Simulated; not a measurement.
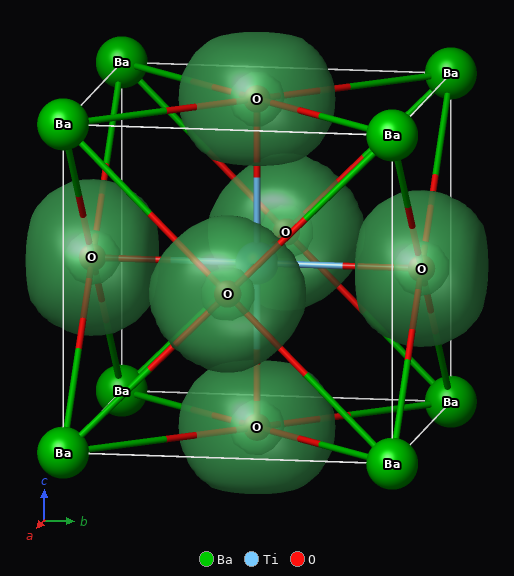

BaTiO$_{3}$. Isosurface of the electron localisation function at 0.65 (green), seen slightly off an axis. Core shells and regions of very low density are left out. Sticks mark near contacts.

Space group Pm-3m; started from the cubic perovskite prototype, which need not be the ambient phase; computed without spin polarisation.

Theory: DFT, PBE, plane waves, PAW.

In a PAW calculation such maps are meaningful between the atoms, not at the nuclei.

**What do the ELF domains correspond to?**

At this value the surface marks out three regions wrapped around O (the valence shell of each), counted in one cell of 5 atoms. Any copies at cell faces, edges or corners count once.

Values along the shortest contacts:
Ti–O (2.01 Å): the ELF peaks at about 0.80 in the valence shell of O, 0.6 Å from its nucleus, and is about 0.20 at the midpoint: no shared electron pair shows on this line. Ba–O (2.84 Å): the ELF is about 0.10 at the midpoint: a largely ionic contact.

Time and hardware: the PBE relaxation behind this (5 atoms in its input) took 9.2 s of wall time on 2 threads of AMD EPYC 7R13 (Zen 3), with a peak memory of 0.54 GiB. The host was shared with other jobs. The program was a development build.
